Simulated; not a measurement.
TbC2

Input

```
crystal:
  lattice:
    - [-1.8493691728, 1.8493691728, 3.1083942918]
    - [1.8493691728, -1.8493691728, 3.1083942918]
    - [1.8493691728, 1.8493691728, -3.1083942918]
  atoms:
    - { symbol: Tb, position: [0.5, 0.5, 0.0] }
    - { symbol: C, position: [0.1046065873, 0.1046065873, 0.0] }
    - { symbol: C, position: [0.8953934127, 0.8953934127, 0.0] }
basis:
  ecutwfc: 690
kpoints:
  mp_grid: { grid: [14, 14, 14] }
hamiltonian:
  xc: pbe
  pseudopotentials:
    kind: paw
    paw: { Tb: "pseudopotentials/pbe/nc/lanthanide_3plus/Tb.nc.paw" }
scf:
  occupations: { method: gaussian, width: 0.1 }
output:
  forces: true
  stress: true
  eigenvalues: true
  write_density: true
  write_potential: true
  elf: true
  volumetric_format: npy
relax:
  adjacent_minimum: "off"
  f_tol: 0.01
  max_steps: 80
  cell: { stress_tol: 0.05 }
```

Run with:

```sh
dft run input.yaml --threads 1 --pin off --max-ram 2816MiB --backend cpu --events-out ev --progress --plain --runs-dir out
```

Below, planes, directions and counts refer to the conventional cell (a = 3.69 Å, b = 3.69 Å, c = 6.23 Å, α = 90.00°, β = 90.00°, γ = 90.00°).

The fields are those of the run's last geometry, not of the input's.

Space group I4/mmm; a generated structure, not necessarily the stable one; computed without spin polarisation; no Hubbard U on the f states and no spin–orbit coupling.

The calculation used DFT PBE, scalar-relativistic, plane waves, PAW; 4f electrons in the core of a trivalent norm-conserving potential.

Question: Predict the valence pseudo-density and electron localisation function between the atoms.

Answer: C–C (1.30 Å): ρ at the midpoint is about 2.5 e/Å³; the ELF peaks at about 0.90 between the atoms.
Tb–C (2.47 Å): ρ at the midpoint is about 0.36 e/Å³; the ELF peaks at about 0.90 in the valence shell of C, 0.6 Å from its nucleus, and drops to about 0.15 between the two atoms; no shared electron pair shows on this line.
Tb–C (2.69 Å): ρ at the midpoint is about 0.22 e/Å³; the ELF peaks at about 0.70 in the valence shell of C, 0.7 Å from its nucleus, and drops to about 0.10 between the two atoms; no localised pair shows between them.

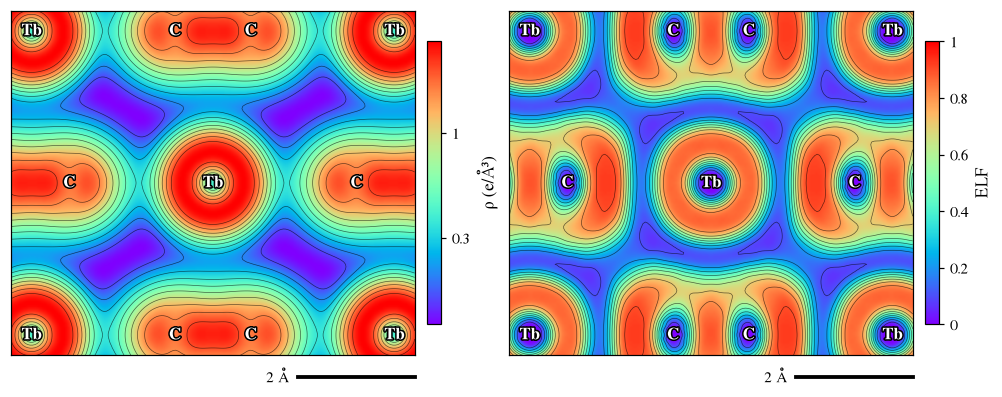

Computed valence pseudo-density and electron localisation function on the (110) plane of the conventional cell, in this order. 

The density is the valence pseudo-density of a pseudopotential calculation; it isn't the true density close to the nuclei.

The PBE cell relaxation behind this (3 atoms in its input) took 68 s of wall time on one thread of Arm Neoverse V2, with a peak memory of 0.54 GiB. The host was shared, so the time is rough. The program was a development build.
